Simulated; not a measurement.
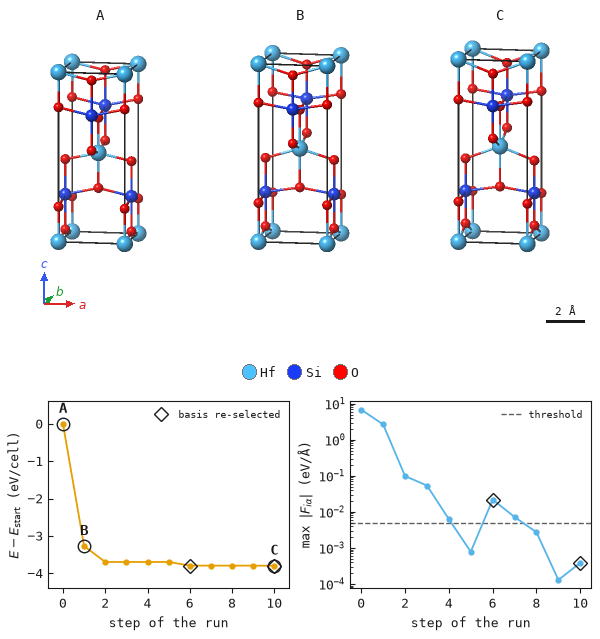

Frames of a relaxation of solid HfSiO4 (built on the anatase host type), marked on the history of the run. The picture is a ball-and-stick view of the conventional cell (2 times the calculation's cell), seen slightly off an axis. Lengths and directions refer to the drawn axes.

Computed with DFT, PBE, plane waves, PAW. Settings: plane-wave cutoff 420 eV; k-point mesh 10 × 10 × 10; occupations fermi dirac; smearing width 0.02 eV; no spin polarisation; cell and atoms relaxed; force threshold 0.005 eV/Å.

What happens along the run?

Answer. The largest moves relative to the cell, 0.29 Å, are those of O atoms. Si and Hf stay in place. The volume changes by +16.4 %, with a = b 3.607 → 3.752 Å (+4.0 %), c 9.169 → 9.861 Å (+7.5 %). Some distances before and after: Hf–O 1.899 → 2.173 Å, Hf–O 1.846 → 2.007 Å, O–Si 1.899 → 1.753 Å, O–Si 1.846 → 1.899 Å. Among the angles between lasting bonds that change: O–Hf–O 155.4° → 138.4°, Hf–O–Hf 155.4° → 138.4°, O–Hf–O 102.3° → 110.8°. The space group stays I-4m2 (No. 119). Over 8 accepted moves (10 points after the start) the energy falls by 3.800 eV per cell of the calculation. Largest force component: 6.8 eV/Å at the start, 0.00039 eV/Å at the end. The pressure goes from 60.48 to 0.01 GPa. The SCF was repeated twice at an unchanged geometry on a basis and grid sized afresh for the cell, which shifted the energy by 96.9 meV per cell of the calculation at most. Cost: 38 s on 4 threads of AMD EPYC 7R43 64-Core Processor (Zen 3), on a shared host, peak memory 0.56 GiB. Energy changes below include the shifts from bases selected anew. From step 0 to 1: O atoms move most (0.15 Å), volume +12.6 %, energy −3.274 eV per cell of the calculation. From step 1 to 10: O atoms move most (0.14 Å), volume +3.3 %, energy −0.526 eV per cell of the calculation.
